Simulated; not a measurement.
# Zn2SeS: one change and its effect

System: Zn2SeS (P-4m2, 4 atoms in the cell).
Method of run 1: DFT, PBE, plane waves, PAW, no spin polarisation.

The structure was built on a prototype by a generator; it need not be a known phase. The geometry comes from this level: r2SCAN. Text and figures count atoms from 1; the logs count them from 0 in places.

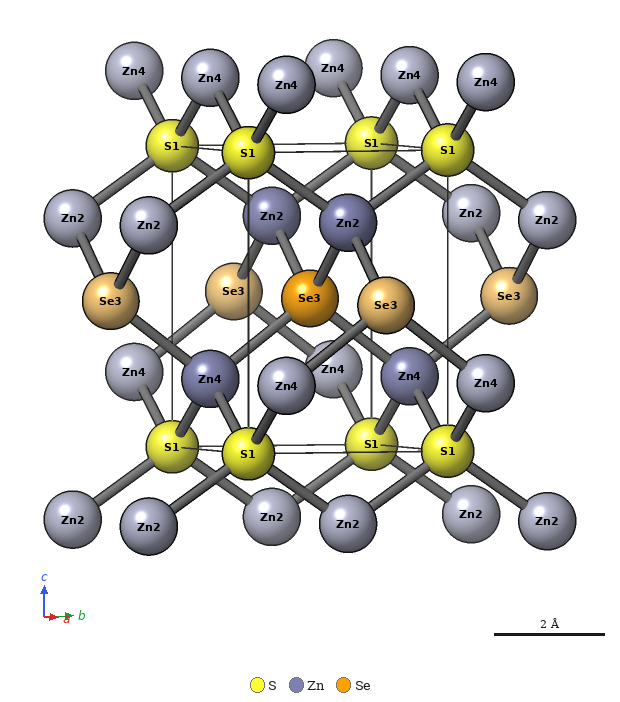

**Figure 1.** The structure as given in the input (ball-and-stick view of the cell of the calculation, seen at an oblique angle; neighbours outside the cell are drawn fainter; atoms are numbered from 1 in the order of the input). Near neighbours in the crystal (not all of them lie inside the picture): S has 4 Zn at 2.35 Å; Zn has 2 S at 2.35 Å and 2 Se at 2.43 Å; Se has 4 Zn at 2.43 Å.

## Input, run 1
```yaml
crystal:
  lattice:
    - [3.9090676328, 0.0, 0.0]
    - [0.0, 3.9090676328, 0.0]
    - [0.0, 0.0, 5.5226618231]
  atoms:
    - { symbol: S, position: [0.0, 0.0, 0.0] }
    - { symbol: Zn, position: [0.0, 0.5, 0.7629141167] }
    - { symbol: Se, position: [0.5, 0.5, 0.5] }
    - { symbol: Zn, position: [0.5, 0.0, 0.2370858833] }
kpoints:
  mp_grid: { grid: [6, 6, 6] }
  band_path:
    path:
      - [0.0, 0.0, 0.0]
      - [0.0, 0.5, 0.0]
      - [0.5, 0.5, 0.0]
      - [0.0, 0.0, 0.5]
      - [0.0, 0.5, 0.5]
      - [0.5, 0.5, 0.5]
    npoints: 1
hamiltonian:
  xc: pbe
scf:
  occupations: { method: fixed }
  n_extra_bands: 5
output:
  forces: true
  stress: true
  eigenvalues: true
```

Launched with:
```bash
dft run input.yaml --threads 2 --pin off --max-ram 2764MiB --backend cpu --events-out ev --progress --plain --runs-dir out
```

Hardware: 2 threads of Arm Neoverse V1, 24 GiB of memory available, shared host.

## Output, shortened to warnings, some set-up lines, iterations and results (run 1)
```
Basis set: ecut = 420 eV, 1675 PW (Γ), exchange–correlation on 54×54×80 points (8 copies of the dense FFT grid, shifted against one another)
Symmetry: 8 space group operations
k-points: 40 of 216 (time reversal used)
Initial density: superposition of atomic densities (neutral atoms: chi_scale 0, normalization atom), corrected by the library's trained network
[...]
SCF iter   1: F=—  HF=-13012.208326 eV  |F-HF|=—  |Δ(HF+E_count)|=         —  Δρ=6.86e-4  dr2=5.36e-4  ethr=1.77e-3  ⟨swp⟩=4.8  Hψ=4516  notcnv=0  defer=115
SCF iter   2: F=—  HF=-13012.208184 eV  |F-HF|=—  |Δ(HF+E_count)|=   1.42e-4  Δρ=4.65e-4  dr2=2.32e-4  ethr=1.16e-6  ⟨swp⟩=2.0  Hψ=2435  notcnv=0  defer=119
SCF iter   3: F=—  HF=-13012.208269 eV  |F-HF|=—  |Δ(HF+E_count)|=   8.56e-5  Δρ=3.43e-4  dr2=5.29e-5  ethr=5.05e-7  ⟨swp⟩=2.0  Hψ=2080  notcnv=0  defer=120
SCF iter   4: F=—  HF=-13012.208220 eV  |F-HF|=—  |Δ(HF+E_count)|=   4.90e-5  Δρ=1.01e-4  dr2=1.00e-5  ethr=1.15e-7  ⟨swp⟩=2.0  Hψ=1999  notcnv=0  defer=44
SCF iter   5: F=—  HF=-13012.208356 eV  |F-HF|=—  |Δ(HF+E_count)|=   1.35e-4  Δρ=5.98e-5  dr2=3.67e-6  ethr=2.18e-8  ⟨swp⟩=2.0  Hψ=2000  notcnv=0  defer=43
SCF iter   6: F=—  HF=-13012.208356 eV  |F-HF|=—  |Δ(HF+E_count)|=   4.11e-7  Δρ=2.38e-5  dr2=1.02e-6  ethr=7.99e-9  ⟨swp⟩=2.0  Hψ=1959  notcnv=0  defer=46
SCF iter   7: F=-13012.208357 eV  HF=-13012.208357 eV  |F-HF|=5.58e-8  |Δ(HF+E_count)|=   4.23e-7  Δρ=6.82e-6  dr2=7.63e-8  ethr=2.17e-10  ⟨swp⟩=8.3  Hψ=6790  notcnv=0
SCF 1 converged in 7 iterations: F = -13012.208357 eV  dr2 = 7.63e-8
NSCF: frozen V_eff on 6 k-points
SCF converged after 7 iterations
Free energy (F): -13012.208357 eV
Harris-Foulkes:  -13012.208357 eV  (|F-HF|=5.58e-8)
Internal energy: -13012.208357 eV  (E = F + TS)
E sigma→0 (E₀):  -13012.208357 eV
Fermi energy:    6.450485 eV
--- Per-component energies (eV) ---
  E_band       = -374.589838
  E_kinetic    = 488.732820
  E_local      = -6583.494348  (includes V_loc(G=0)·N_el)
  E_nonlocal   = 660.936622
  E_hartree    = 2964.686193
  E_xc         = -476.077464
  E_vxc        = -290.078184  (∫ρ·V_xc dr)
  E_paw        = -6167.664522  (= ΣΔE_a)
  E_vpaw       = -580.062325  (= ΣTr[D̂ρ^β])
  E_aug_tail   = -0.001259  (compensation charges beyond the density's cutoff)
  E_ewald      = -3899.326400
  E_smearing   = -0.000000  (= −TS)
  E_closure    = 0.000000  (closes the sum)
  Σ components = -13012.208357   (vs F -13012.208357, Δ=0.00e0)
--- Forces (eV/Å), atoms counted from 1 ---
  atom   1  S      0.00000000     0.00000000     0.00000000
  atom   2  Zn    -0.00000000     0.00000000     0.02219984
  atom   3  Se     0.00000000     0.00000000     0.00000000
  atom   4  Zn    -0.00000000     0.00000000    -0.02219984
  max |Σ_I F_I| component: 6.94e-17 eV/Å
--- Stress (GPa, compression-positive) ---
        2.243841       0.000000      -0.000000
        0.000000       2.243841       0.000000
       -0.000000       0.000000       2.250074
  P = ⅓ Tr σ = 2.2459 GPa (22.459 kbar)
```

For run 2 the input was changed thus:
```diff
-  xc: pbe
+  xc: r2scan
```

What does this change do to the results?

The total energies belong to different methods, so their difference says nothing on which is more stable or more accurate. The gap on the mesh goes from 1.62 to 2.17 eV. The pressure goes from 2.25 to 0.03 GPa. The largest force goes from 0.022 to 0.001 eV/Å. The functional changes from PBE to r2SCAN. The SCF takes 8 iterations against 7. The default cutoff goes from 420 to 500 eV with the change. The plane waves at Γ go from 1675 to 2157. On the same kind of shared host run 2 took about 2.3 times as long.

## Output, shortened to warnings, some set-up lines, iterations and results (run 2)
```
Basis set: ecut = 500 eV, 2157 PW (Γ), exchange–correlation on 120×120×180 points (64 copies of the dense FFT grid, shifted against one another)
Symmetry: 8 space group operations
k-points: 40 of 216 (time reversal used)
Initial density: superposition of atomic densities (neutral atoms: chi_scale 0, normalization atom), corrected by the library's trained network
[...]
SCF iter   1: F=—  HF=-13038.913515 eV  |F-HF|=—  |Δ(HF+E_count)|=         —  Δρ=1.48e-2  dr2=9.11e-2  dr2_τ=1.22e-2  ethr=1.77e-3  ⟨swp⟩=4.7  Hψ=4529  notcnv=0  defer=110
SCF iter   2: F=—  HF=-13038.910160 eV  |F-HF|=—  |Δ(HF+E_count)|=   3.36e-3  Δρ=2.16e-3  dr2=3.40e-3  dr2_τ=4.79e-4  ethr=1.98e-4  ⟨swp⟩=2.3  Hψ=2178  notcnv=0  defer=115
SCF iter   3: F=—  HF=-13038.907405 eV  |F-HF|=—  |Δ(HF+E_count)|=   2.75e-3  Δρ=3.14e-3  dr2=4.15e-3  dr2_τ=2.62e-5  ethr=7.38e-6  ⟨swp⟩=2.4  Hψ=1821  notcnv=0  defer=120
SCF iter   4: F=—  HF=-13038.907062 eV  |F-HF|=—  |Δ(HF+E_count)|=   3.44e-4  Δρ=8.70e-4  dr2=4.28e-4  dr2_τ=7.99e-6  ethr=7.38e-6  ⟨swp⟩=3.0  Hψ=2070  notcnv=0  defer=120
SCF iter   5: F=—  HF=-13038.907019 eV  |F-HF|=—  |Δ(HF+E_count)|=   4.29e-5  Δρ=1.84e-4  dr2=2.75e-5  dr2_τ=7.85e-7  ethr=9.31e-7  ⟨swp⟩=2.0  Hψ=2075  notcnv=0  defer=120
SCF iter   6: F=—  HF=-13038.907034 eV  |F-HF|=—  |Δ(HF+E_count)|=   1.49e-5  Δρ=7.04e-5  dr2=5.79e-6  dr2_τ=1.88e-7  ethr=5.98e-8  ⟨swp⟩=2.8  Hψ=2063  notcnv=0  defer=40
SCF iter   7: F=—  HF=-13038.907034 eV  |F-HF|=—  |Δ(HF+E_count)|=   6.35e-7  Δρ=2.42e-5  dr2=4.29e-7  dr2_τ=3.41e-9  ethr=1.26e-8  ⟨swp⟩=2.0  Hψ=1760  notcnv=0  defer=40
SCF iter   8: F=-13038.907035 eV  HF=-13038.907035 eV  |F-HF|=5.79e-9  |Δ(HF+E_count)|=   2.26e-7  Δρ=7.69e-6  dr2=3.90e-8  dr2_τ=4.44e-10  ethr=2.17e-10  ⟨swp⟩=9.8  Hψ=6236  …
SCF 1 converged in 8 iterations: F = -13038.907035 eV  dr2 = 3.90e-8
NSCF: frozen V_eff on 6 k-points
SCF converged after 8 iterations
Free energy (F): -13038.907035 eV
Harris-Foulkes:  -13038.907035 eV  (|F-HF|=5.79e-9)
Internal energy: -13038.907035 eV  (E = F + TS)
E sigma→0 (E₀):  -13038.907035 eV
Fermi energy:    6.155433 eV
--- Per-component energies (eV) ---
  E_band       = -400.398165
  E_kinetic    = 487.099210
  E_local      = -6596.258382  (includes V_loc(G=0)·N_el)
  E_nonlocal   = 669.466765
  E_hartree    = 2975.689740
  E_xc         = -438.023849
  E_vxc        = -307.512483  (∫ρ·V_xc dr)
  E_paw        = -6235.314048  (= ΣΔE_a)
  E_vpaw       = -619.984320  (= ΣTr[D̂ρ^β])
  E_aug_tail   = -0.000296  (compensation charges beyond the density's cutoff)
  E_vtau       = 15.404869  (kinetic-family band-sum trace: ∫τ·v_τ [+ j·A + Jᵃ·Aᵃ] dr)
  E_ewald      = -3899.326400
  E_core_change = -2.239774  (= ΣΔE_core)
  E_smearing   = -0.000000  (= −TS)
  E_closure    = -0.000000  (closes the sum)
  Σ components = -13038.907035   (vs F -13038.907035, Δ=0.00e0)
--- Forces (eV/Å), atoms counted from 1 ---
  atom   1  S      0.00000000     0.00000000     0.00000000
  atom   2  Zn     0.00000000     0.00000000     0.00119991
  atom   3  Se     0.00000000     0.00000000     0.00000000
  atom   4  Zn    -0.00000000     0.00000000    -0.00119991
  max |Σ_I F_I| component: 0.00e0 eV/Å
--- Stress (GPa, compression-positive) ---
        0.027190       0.000000      -0.000000
        0.000000       0.027190       0.000000
       -0.000000       0.000000       0.024354
  P = ⅓ Tr σ = 0.0262 GPa (0.262 kbar)
```

## The two runs side by side

```csv
quantity,run 1,run 2
outcome,converged,converged
free energy per atom (eV),−3253.0521,−3259.7268
gap on the mesh (eV),1.62,2.17
pressure (GPa),2.25,0.03
largest force (eV/Å),0.022,0.001
SCF iterations,7,8
irreducible k-points,40,40
plane waves at Γ,1675,2157
wall time (shared host),6.6 s,15 s
```
